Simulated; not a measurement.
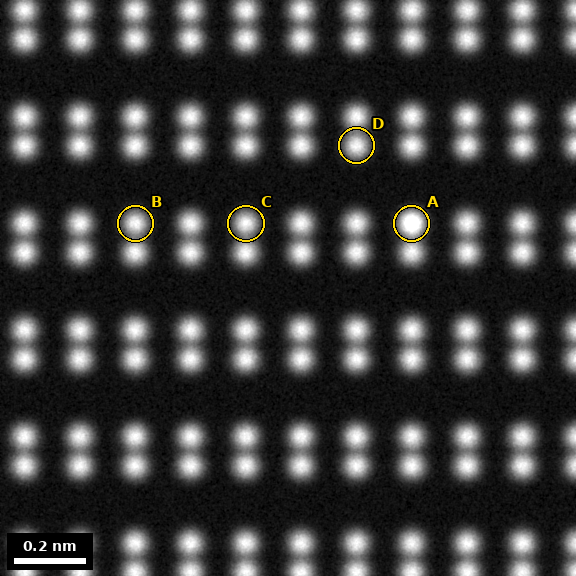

Dark-field STEM-like image of In (I4/mmm, No. 139) along [101]. The image is simulated as a sum over atoms of Z^1.7, blurred by a 0.50 Å probe (no channelling). The display is stretched by a gamma of 0.65; percentages refer to the linear signal. Shot noise was added.

The sample is 2 repeats (23.3 Å) thick. One point defect was put into the perfect crystal, without relaxing the atoms around it. Brightness is counted from the darkest point of the image. Host structure: the geometry relaxed with DFT r2SCAN, scalar-relativistic, plane waves, PAW; the starting structure was generated, so it need not be a known form of this composition.

**Which ringed column holds the defect, and does it scatter more or less than its equals?**

A; it scatters more. The column holds 2 atoms (In) through the sample, and one In atom is replaced by Tl, so its peak rises to about 165 % of that of its equals.

Time and hardware: the r2SCAN cell relaxation behind this (2 atoms in its input) needed 4 min (wall time) on 4 threads (processor not recorded). The program was a development build.
